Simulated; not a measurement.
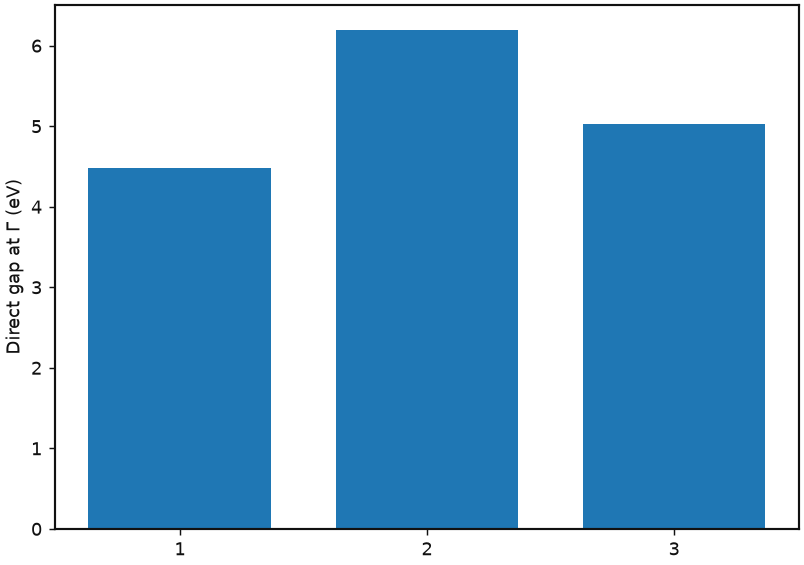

Direct gap at Γ, by several methods on one cell of fluorite-type HfO₂, space group Fm-3m (No. 225), 3 atoms in the primitive cell, relaxed with r2SCAN; cubic a = 5.058 Å. All runs are with spin-orbit coupling and carry no moments. The cell is at 6 GPa in PBE+SOC. The smallest gap is indirect or lies off these points.

Question: Which column is which method? They are PBE, r2SCAN and HSE06.

Answer: 1 is PBE; 2 is HSE06; 3 is r2SCAN.

```csv
method,program,Γ (eV)
PBE,unnamed code,4.48
r2SCAN,unnamed code,5.03
HSE06,unnamed code,6.20
```

Settings. PBE: built-in PAW set, 8×8×8 k mesh, 420 eV cutoff, fixed occupations. r2SCAN: built-in PAW set, 8×8×8 k mesh, 500 eV cutoff, fixed occupations. HSE06: built-in PAW set, 6×6×6 k mesh, 420 eV cutoff, fixed occupations.

The usual form of HfO2 is monoclinic (baddeleyite). LDA, GGA and most meta-GGA functionals understate gaps. r2SCAN and HSE06: the PAW data sets were made with another functional. Over all k points computed the smallest gap is 3.81 eV in PBE, 4.31 eV in r2SCAN and 5.41 eV in HSE06.

Time and hardware: 3 timed runs behind this (inputs of 3 atoms) needed 10 s to 2.9 min of wall time each, on 2 to 4 threads of various AMD EPYC and Arm Neoverse processors, plus one NVIDIA H100 GPU for one of the runs. The hosts were shared, so the times are rough. The program was a development build.
